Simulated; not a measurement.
**Geometry relaxation of Cs2HfBr6 (part 2 of 2)**

Cs2HfBr6 (Fm-3m, 9 atoms in the cell); DFT with r2SCAN, PAW plane waves, no spin polarisation; cutoff 500 eV, 4×4×4 k-mesh, Fermi–Dirac smearing. The structure is a generated one, with these elements put on the sites of a known structure type; it need not be a known phase.

Geometry of the input (Å; fractional positions):
```
0.0000  5.4740  5.4740
5.4740  0.0000  5.4740
5.4740  5.4740  0.0000
Br 0.7563  0.2437  0.2437
Br 0.2437  0.7563  0.2437
Br 0.2437  0.7563  0.7563
Br 0.7563  0.2437  0.7563
Br 0.2437  0.2437  0.7563
Br 0.7563  0.7563  0.2437
Hf 0.0000  0.0000  0.0000
Cs 0.2500  0.2500  0.2500
Cs 0.7500  0.7500  0.7500
```

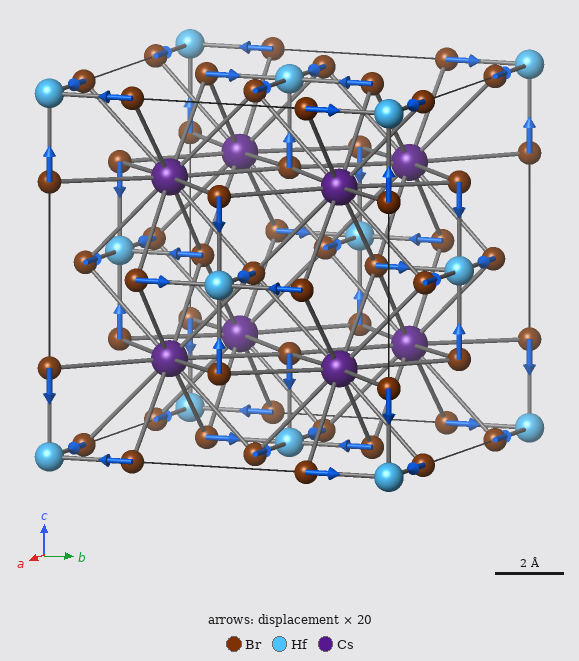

Figure 1. The starting structure with the displacements (without the part carried along by the change of the cell) as blue arrows, magnified 20 times (ball-and-stick view of the cell 4 times as large as that of the calculation, set on its symmetry axes, seen slightly off an axis). The largest moves relative to the cell, 0.055 Å, are those of Br1, Br2, Br3, Br4, Br5 and Br6. Cs and Hf stay in place. Cell: a = b = c 10.948 → 10.972 Å (+0.2 %). Volume +0.7 %. Distances before and after: Br1–Hf7 2.668 → 2.619 Å, Br1–Cs8 3.871 → 3.881 Å. The space group stays Fm-3m (No. 225). Over 3 geometry steps the energy falls by 9.4 meV per atom. The largest force component goes from 0.55 to 0.0011 eV/Å. Pressure: −1.14 GPa at the start and 0.00 GPa at the end. A last SCF at the same geometry on a re-selected plane-wave basis shifts the energy by next to nothing (0.0 meV per atom). (Atoms are counted from 1 in the order of the input.)

```
basis re-selected at this cell: Δ(F+E_penalty+E_count) = -1.640e-4 eV, ΔP = +0.000 GPa vs the last step (what re-selecting the basis moved, of the pressure what is left beyond the Pulay correction that the steps carried, after the strain that the cell walked since its last selection, with what the two solves' SCF thresholds leave and, on support functions, any second-order correction that the steps lacked; it is no measure of the basis error at this ecutwfc). This SCF's stress stands 1.73e-3 GPa from its target on what of the cell is left free (relax.cell.stress_tol is 5.00e-2 GPa) and its largest allowed force component is 1.11e-3 eV/Å (relax.f_tol is 1.00e-2 eV/Å): within both
SCF converged after 6 iterations
Free energy (F): -43879.396049 eV
Harris-Foulkes:  -43879.396049 eV  (|F-HF|=7.28e-12)
Internal energy: -43879.396048 eV  (E = F + TS)
E sigma→0 (E₀):  -43879.396049 eV
Entropy (-TS):   -0.000000 eV (-0.000 meV/atom)
Fermi energy:    4.423575 eV
--- Per-component energies (eV) ---
  E_band       = -629.250959
  E_kinetic    = 1507.955134
  E_local      = -11663.978546  (includes V_loc(G=0)·N_el)
  E_nonlocal   = -769.746103
  E_hartree    = 5084.582983
  E_xc         = -2114.457171
  E_vxc        = -1257.365844  (∫ρ·V_xc dr)
  E_paw        = -30757.979457  (= ΣΔE_a)
  E_vpaw       = 1322.216361  (= ΣTr[D̂ρ^β])
  E_aug_tail   = -0.000002  (compensation charges beyond the density's cutoff)
  E_vtau       = 62.501942  (kinetic-family band-sum trace: ∫τ·v_τ [+ j·A + Jᵃ·Aᵃ] dr)
  E_ewald      = -5165.245005
  E_core_change = -0.527882  (= ΣΔE_core)
  E_smearing   = -0.000000  (= −TS)
  E_closure    = -0.000000  (closes the sum)
  Σ components = -43879.396049   (vs F -43879.396049, Δ=0.00e0)
--- Forces (eV/Å), atoms counted from 1 ---
  atom   1  Br    -0.00111001    -0.00000000     0.00000000
  atom   2  Br    -0.00000000    -0.00111001    -0.00000000
  atom   3  Br     0.00111001     0.00000000    -0.00000000
  atom   4  Br    -0.00000000     0.00111001    -0.00000000
  atom   5  Br     0.00000000     0.00000000    -0.00111001
  atom   6  Br    -0.00000000    -0.00000000     0.00111001
  atom   7  Hf     0.00000000    -0.00000000     0.00000000
  atom   8  Cs    -0.00000000    -0.00000000     0.00000000
  atom   9  Cs     0.00000000    -0.00000000    -0.00000000
  max |Σ_I F_I| component: 2.15e-17 eV/Å
--- Stress (GPa, compression-positive) ---
       -0.001727      -0.000000      -0.000000
       -0.000000      -0.001727      -0.000000
       -0.000000      -0.000000      -0.001727
  P = ⅓ Tr σ = -0.0017 GPa (-0.017 kbar)
--- Band table (eV; the first three rows and the last of 8) ---
  k-point 0: bands = ["-60.8503", "-28.7849", "-28.7849", "-28.7849", "-17.4647", "-17.4542", "-11.3763", "-10.8606", "-10.8606", "-10.8606", "-10.8266", "-10.8266", "-9.2677", "-9.2565", "-9.2565", "-9.2565", "-9.2310", "-9.2310", "-9.2310", "-4.0643", "-4.0643", "-4.0643", "-3.9656", "-3.9656", "-3.9656", "-1.0692", "0.5327", "0.5327", "0.5327", "0.5337", "0.5337", "0.5337", "0.5487", "0.5487", "1.8470", "1.8470", "1.8470", "2.3644", "2.3644", "2.3644", "2.5876", "2.5876", "2.5876", "6.2995", "6.2995", "6.2995", "8.2244", "8.7301", "8.7301", "9.3434", "9.3434", "9.4051"]
  k-point 1: bands = ["-60.8503", "-28.7849", "-28.7849", "-28.7849", "-17.4628", "-17.4554", "-11.3460", "-10.9078", "-10.8665", "-10.8665", "-10.8228", "-10.8228", "-9.2677", "-9.2565", "-9.2565", "-9.2565", "-9.2323", "-9.2305", "-9.2305", "-4.0350", "-4.0350", "-3.9948", "-3.9642", "-3.9642", "-3.9299", "-0.9065", "0.3503", "0.3503", "0.3740", "0.4826", "0.5842", "0.5842", "0.7961", "0.7961", "1.6883", "1.6883", "1.9208", "1.9258", "2.3174", "2.3174", "2.4240", "2.4240", "2.4868", "6.3641", "6.4173", "6.4173", "8.8296", "9.0667", "9.0667", "9.1883", "9.1883", "9.6725"]
  k-point 2: bands = ["-60.8503", "-28.7849", "-28.7849", "-28.7849", "-17.4588", "-17.4588", "-11.3078", "-10.9629", "-10.8715", "-10.8715", "-10.8199", "-10.8199", "-9.2677", "-9.2565", "-9.2565", "-9.2565", "-9.2337", "-9.2300", "-9.2300", "-3.9897", "-3.9897", "-3.9786", "-3.9786", "-3.9105", "-3.9057", "-0.7156", "0.2438", "0.2846", "0.2846", "0.4517", "0.6557", "0.6557", "0.9261", "0.9261", "1.4370", "1.5276", "1.5276", "2.0504", "2.2462", "2.2462", "2.2816", "2.2816", "2.3405", "6.4133", "6.5149", "6.5149", "8.9799", "8.9799", "9.6538", "9.6640", "10.0177", "10.0177"]
  k-point 7: bands = ["-60.8503", "-28.7849", "-28.7849", "-28.7849", "-17.4586", "-17.4586", "-11.2867", "-10.9710", "-10.8684", "-10.8684", "-10.8530", "-10.8198", "-9.2677", "-9.2565", "-9.2565", "-9.2565", "-9.2314", "-9.2314", "-9.2314", "-3.9555", "-3.9555", "-3.9487", "-3.9419", "-3.9227", "-3.9157", "-0.5635", "-0.0235", "0.3831", "0.4155", "0.4155", "0.7487", "0.7487", "0.7592", "0.8146", "1.6091", "1.6091", "1.7329", "1.8570", "1.8570", "1.9403", "2.0494", "2.3180", "2.3180", "6.4991", "6.4991", "6.7539", "8.4009", "9.0568", "10.4385", "10.4499", "10.4499", "10.4815"]
--- Relaxed structure (4 steps of the walk, 4 accepted, 1 SCFs on fresh bases) ---
  F+E_penalty+E_count = -43879.39604853 eV   max|allowed force component| = 1.110e-3 eV/Å   (the final SCF, on the basis selected at the relaxed cell)
  cell:  # Å, volume = 330.2560 Å³
    - [-4.776911280839615e-34, 5.48622428052222, 5.48622428052222]
    - [5.48622428052222, -3.4632606786087216e-34, 5.48622428052222]
    - [5.48622428052222, 5.48622428052222, -4.800795837243814e-34]
  atoms:
    - { symbol: Br, position: [0.7613544722596174, 0.2386455277403826, 0.2386455277403826] }
    - { symbol: Br, position: [0.2386455277403826, 0.7613544722596174, 0.2386455277403826] }
    - { symbol: Br, position: [0.2386455277403826, 0.7613544722596174, 0.7613544722596175] }
    - { symbol: Br, position: [0.7613544722596174, 0.2386455277403826, 0.7613544722596175] }
    - { symbol: Br, position: [0.23864552774038264, 0.23864552774038264, 0.7613544722596174] }
    - { symbol: Br, position: [0.7613544722596174, 0.7613544722596174, 0.2386455277403826] }
    - { symbol: Hf, position: [4.841584057051735e-19, 9.154995307879642e-19, -3.4331232404548687e-19] }
    - { symbol: Cs, position: [0.25, 0.25, 0.25] }
    - { symbol: Cs, position: [0.7500000000000002, 0.7500000000000002, 0.7500000000000002] }
--- Löwdin populations: 9 sites ---
  site symbol       q [e]
     0     Br      7.3408
     1     Br      7.3408
     2     Br      7.3408
     3     Br      7.3408
     4     Br      7.3408
     5     Br      7.3408
     6     Hf     25.1490
     7     Cs      8.2703
     8     Cs      8.2703
  spilling = 0.003088 (of n_electrons = 86.000000)
--- Bader charges: 9 sites ---
  site symbol  charge [e]  shift [e]
     0     Br     -0.6799     0.0001
     1     Br     -0.6799     0.0001
     2     Br     -0.6799     0.0001
     3     Br     -0.6799     0.0001
     4     Br     -0.6799     0.0001
     5     Br     -0.6799     0.0001
     6     Hf      2.3345     0.0004
     7     Cs      0.8724     0.0000
     8     Cs      0.8724     0.0000
  estimated error of the sums over rays = 5.1e-4 e
```

Trajectory as extended XYZ (Å, eV, eV/Å), 5 frames, from step=1 to step=5
```
9
Lattice="0.0000 5.4740 5.4740 5.4740 0.0000 5.4740 5.4740 5.4740 0.0000" Properties=species:S:1:pos:R:3:forces:R:3 step=1 energy=-43879.31094 pressure_GPa=-1.14
Br    2.6680    5.4740    5.4740   -0.5461   0.0000   0.0000
Br    5.4740    2.6680    5.4740    0.0000  -0.5461   0.0000
Br    8.2799    5.4740    5.4740    0.5461   0.0000   0.0000
Br    5.4740    8.2799    5.4740    0.0000   0.5461   0.0000
Br    5.4740    5.4740    2.6680    0.0000   0.0000  -0.5461
Br    5.4740    5.4740    8.2799    0.0000   0.0000   0.5461
Hf    0.0000    0.0000    0.0000    0.0000   0.0000   0.0000
Cs    2.7370    2.7370    2.7370    0.0000   0.0000   0.0000
Cs    8.2110    8.2110    8.2110    0.0000   0.0000   0.0000
9
Lattice="0.0000 5.4913 5.4913 5.4913 0.0000 5.4913 5.4913 5.4913 0.0000" Properties=species:S:1:pos:R:3:forces:R:3 step=2 energy=-43879.36883 pressure_GPa=0.72
Br    2.5914    5.4913    5.4913    0.3338   0.0000   0.0000
Br    5.4913    2.5914    5.4913    0.0000   0.3338   0.0000
Br    8.3911    5.4913    5.4913   -0.3338   0.0000   0.0000
Br    5.4913    8.3911    5.4913    0.0000  -0.3338   0.0000
Br    5.4913    5.4913    2.5914    0.0000   0.0000   0.3338
Br    5.4913    5.4913    8.3911    0.0000   0.0000  -0.3338
Hf    0.0000    0.0000    0.0000    0.0000   0.0000   0.0000
Cs    2.7456    2.7456    2.7456    0.0000   0.0000   0.0000
Cs    8.2369    8.2369    8.2369    0.0000   0.0000   0.0000
9
Lattice="0.0000 5.4858 5.4858 5.4858 0.0000 5.4858 5.4858 5.4858 0.0000" Properties=species:S:1:pos:R:3:forces:R:3 step=3 energy=-43879.39571 pressure_GPa=-0.06
Br    2.6207    5.4858    5.4858   -0.0263   0.0000   0.0000
Br    5.4858    2.6207    5.4858    0.0000  -0.0263   0.0000
Br    8.3509    5.4858    5.4858    0.0263   0.0000   0.0000
Br    5.4858    8.3509    5.4858    0.0000   0.0263   0.0000
Br    5.4858    5.4858    2.6207    0.0000   0.0000  -0.0263
Br    5.4858    5.4858    8.3509    0.0000   0.0000   0.0263
Hf    0.0000    0.0000    0.0000    0.0000   0.0000   0.0000
Cs    2.7429    2.7429    2.7429    0.0000   0.0000   0.0000
Cs    8.2286    8.2286    8.2286    0.0000   0.0000   0.0000
9
Lattice="0.0000 5.4862 5.4862 5.4862 0.0000 5.4862 5.4862 5.4862 0.0000" Properties=species:S:1:pos:R:3:forces:R:3 step=4 energy=-43879.39588 pressure_GPa=-0.00
Br    2.6185    5.4862    5.4862   -0.0011   0.0000   0.0000
Br    5.4862    2.6185    5.4862    0.0000  -0.0011   0.0000
Br    8.3539    5.4862    5.4862    0.0011   0.0000   0.0000
Br    5.4862    8.3539    5.4862    0.0000   0.0011   0.0000
Br    5.4862    5.4862    2.6185    0.0000   0.0000  -0.0011
Br    5.4862    5.4862    8.3539    0.0000   0.0000   0.0011
Hf    0.0000    0.0000    0.0000    0.0000   0.0000   0.0000
Cs    2.7431    2.7431    2.7431    0.0000   0.0000   0.0000
Cs    8.2293    8.2293    8.2293    0.0000   0.0000   0.0000
9
Lattice="0.0000 5.4862 5.4862 5.4862 0.0000 5.4862 5.4862 5.4862 0.0000" Properties=species:S:1:pos:R:3:forces:R:3 step=5 energy=-43879.39605 pressure_GPa=-0.00
Br    2.6185    5.4862    5.4862   -0.0011   0.0000   0.0000
Br    5.4862    2.6185    5.4862    0.0000  -0.0011   0.0000
Br    8.3539    5.4862    5.4862    0.0011   0.0000   0.0000
Br    5.4862    8.3539    5.4862    0.0000   0.0011   0.0000
Br    5.4862    5.4862    2.6185    0.0000   0.0000  -0.0011
Br    5.4862    5.4862    8.3539    0.0000   0.0000   0.0011
Hf    0.0000    0.0000    0.0000    0.0000   0.0000   0.0000
Cs    2.7431    2.7431    2.7431    0.0000   0.0000   0.0000
Cs    8.2293    8.2293    8.2293    0.0000   0.0000   0.0000
```

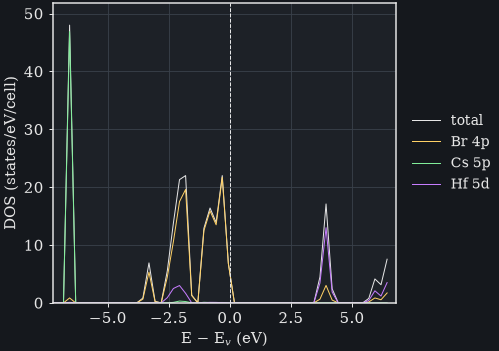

Figure 2. Density of states (projected on Löwdin-orthogonalised atomic shells), with energies from the valence-band top. There is a gap of 3.68 eV on the k-point mesh.

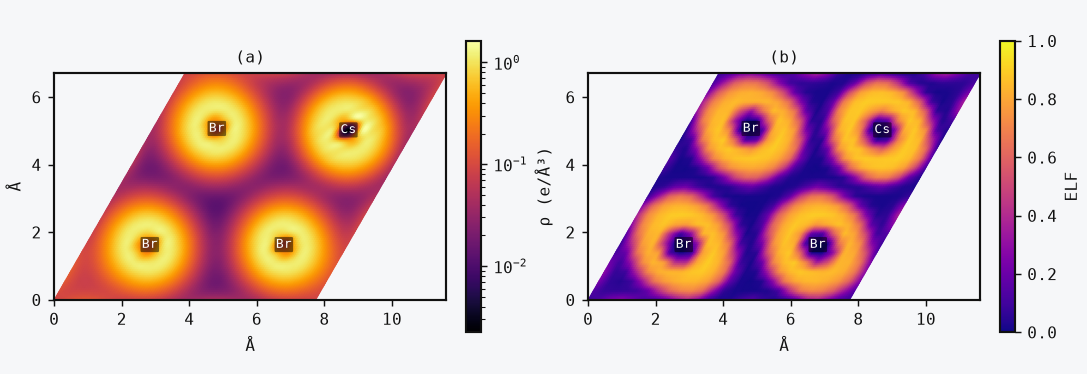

Figure 3. (a) valence pseudo-density; (b) electron localisation function on the plane of lattice vectors 2 and 3 of the input at fractional height 0.761 along vector 1, interpolated from points about 0.3 Å apart. The plane passes within 0.2 Å of Br and Cs sites. The density dies away to nearly zero in parts of this plane. The fields are smooth PAW fields, not the true ones close to the nuclei.

The run behind this (9 atoms in its input) took 3 min on 2 threads of Intel Xeon Platinum 8175M (Skylake/Cascade Lake), with a peak memory of 1.7 GiB. Launch command: `dft run input.yaml --threads 2 --pin off --max-ram 3584MiB --backend cpu --events-out ev --progress --plain --runs-dir out`. The host was shared, and the program was a development build.
